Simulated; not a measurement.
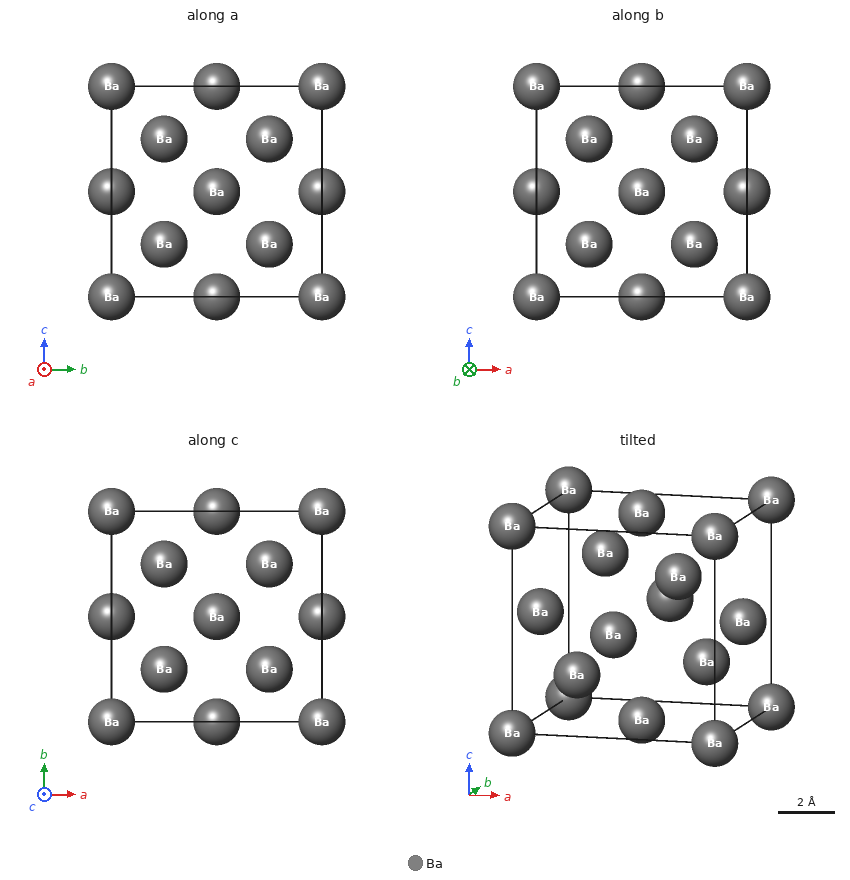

Spheres-only drawing of the structure, looking along the a axis, along the b axis, along the c axis and slightly off an axis. The edges of the conventional unit cell are marked.

Lattice parameters: a = 7.584 Å, b = 7.584 Å, c = 7.584 Å, α = 90.00°, β = 90.00°, γ = 90.00°.

Give the structure in the form of a table of Wyckoff sites.

Space group Fd-3m:1 (No. 227).
```
atom  site       x       y       z
  Ba    8a  0.2500  0.7500  0.7500
```

Origin of the cell: a structure type filled with this element by a generator (whether the element takes this form wasn't checked). Earlier steps of the study may have refined or changed the cell and positions. It was run through an electronic-structure code as a DFT input.

Run time: the r2SCAN equation of state behind this (2 atoms in its input) took 9.8 s of wall time on one thread of Intel Xeon Platinum 8259CL (Skylake/Cascade Lake). The host was shared, so the time is rough. The program was a development build.
